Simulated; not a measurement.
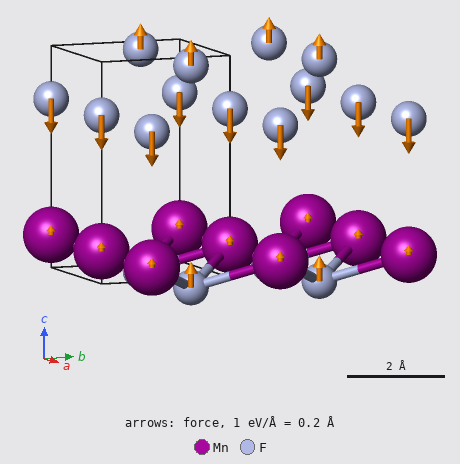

Starting geometry of crystalline MnF$_{2}$ (a generated structure, set up in P4mm) (coarse preliminary run) with the computed forces as orange arrows. Style: ball-and-stick. Shown: the cell of the calculation, repeated 2 × 2 × 1 with one cell outlined, slightly off an axis.

Level of theory: DFT PBE, scalar-relativistic, plane waves, PAW. Set-up: plane-wave cutoff 420 eV; k-point mesh 6 × 6 × 4; occupations gaussian; smearing width 0.1 eV; collinear spin; cell and atoms relaxed; force threshold 0.04 eV/Å; at most 70 steps.

### What follows when this structure is relaxed?

It isn't relaxed: the largest force vector, on an F atom, is 3.68 eV/Å. The atoms end up moving mostly along the starting forces (cosine between the two patterns 0.95). Over 7 accepted moves (9 points after the start) the energy falls by 922 meV per atom. The largest force component goes from 3.7 to 0.00052 eV/Å. The pressure goes from 20.33 to 0.24 GPa. At 2 points the geometry stayed and the basis and grid were re-selected for the new cell (energy shift of 30.3 meV per atom at most each time). The largest move relative to the cell is that of an F atom, 0.52 Å along +c. By element the largest moves are F 0.52 Å, Mn 0.04 Å. The volume changes by +10.0 %, with a = b 2.849 → 3.228 Å (+13.3 %), c 4.620 → 3.956 Å (−14.4 %). Some distances before and after: F–Mn 2.829 → 1.978 Å, F–Mn 1.791 → 1.978 Å, F–Mn 2.117 → 2.283 Å. New near contacts form: F–Mn (2.83 → 1.98 Å). Among the angles between lasting bonds that change: F–Mn–F 144.1° → 180.0°, Mn–F–Mn 144.1° → 180.0°, F–Mn–F 72.1° → 90.0°. The space group (tolerance 0.01 Å) goes from P4mm (No. 99) to P4/mmm (No. 123).

The PBE cell relaxation behind this (3 atoms in its input) took 36 s of wall time on one thread of AMD EPYC 7R43 (Zen 3), with a peak memory of 0.4 GiB. Launch command: `dft run input.yaml --threads 1 --pin off --max-ram 2560MiB --backend cpu --events-out ev --progress --plain --runs-dir out`. The host was shared, so the time is rough. The program was a development build.
